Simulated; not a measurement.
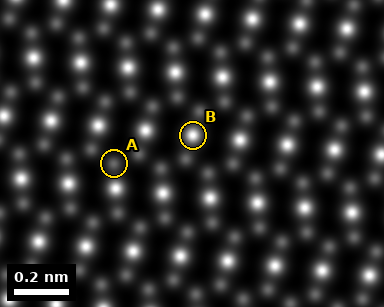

Projected-potential map of VO2 (P4_2/mnm, No. 136) along [102]. Computed as the sum of neutral-atom potentials (tabulated electron scattering factors, B = 0.3 Å²) projected along the beam and smoothed by 0.25 Å; brighter is more positive. Structure: coordinates from a relaxation (final pressure about 20 GPa) with DFT, PAW plane waves, r2scan; the starting structure was generated, so it need not be a known form of this composition.

```
CELL_PARAMETERS angstrom
4.43181 0.00000 0.00000
0.00000 4.43181 0.00000
0.00000 0.00000 2.77601
ATOMIC_POSITIONS crystal
V 0.00000 0.00000 0.00000
V 0.50000 0.50000 0.50000
O 0.29788 0.29788 0.00000
O 0.70212 0.70212 0.00000
O 0.79788 0.20212 0.50000
O 0.20212 0.79788 0.50000
```

**Which atoms make up the marked columns?**

A: O (1 O per 7.10 Å along the beam; about 40 % of the brightest peak). B: V (1 V per 7.10 Å along the beam; the brightest kind). Brightness is counted from the darkest point of the image.

Timing: the run behind this (6 atoms in its input) took 2.3 min (wall time) on 2 threads of Arm Neoverse V1, with a peak memory of 0.58 GiB. The host was shared, so the time is rough. The program was a development build.
